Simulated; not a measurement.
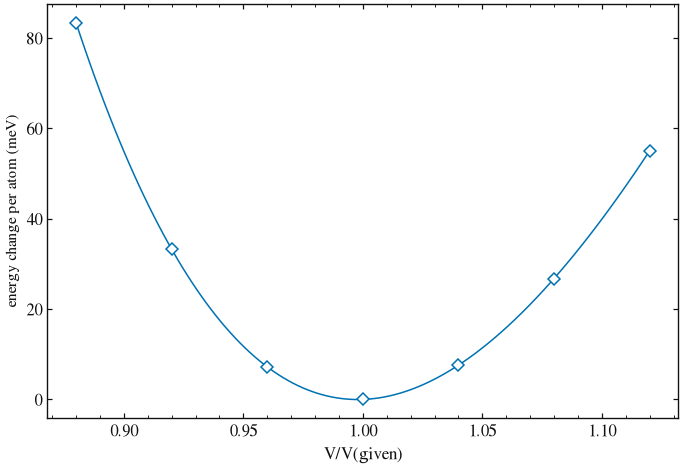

Plotted: energy change per atom against V/V(given).

How it was computed, with an electronic-structure code: plane-wave DFT, scalar-relativistic PAW made under PBE with cores redone for the functional, no dispersion; the given relaxed cell is scaled uniformly, energy at zero smearing counts from the unscaled cell, pressure at the given Fermi-Dirac smearing is positive in compression. Level: LDA, no spin polarisation.

For which of these solids was it computed?
A. Sn, P6_3/mmc (No. 194), 25.6 Å³/atom
B. Rh, P6/mmm (No. 191), 13.6 Å³/atom
C. La, Fd-3m (No. 227), 34.6 Å³/atom

Answer. A, Sn: energy change per atom from 0.00 meV to 83.42 meV, V0 25.52 Å³/atom, B0 58.3 GPa. The others give: Rh, energy change per atom from 0 meV to 228 meV, V0 13.57 Å³/atom, B0 297 GPa; La, energy change per atom from 0 meV to 117 meV, V0 34.5 Å³/atom, B0 59.9 GPa.

Cost: 21 timed runs behind this (inputs of 2 to 3 atoms) took 1.6 to 7.4 s of wall time each (median 3.7 s), on 2 threads of AMD EPYC 7R43 (Zen 3) or Intel Xeon Platinum 8488C (Sapphire Rapids), where recorded. Some hosts were shared, so the times are rough. The program was a development build.
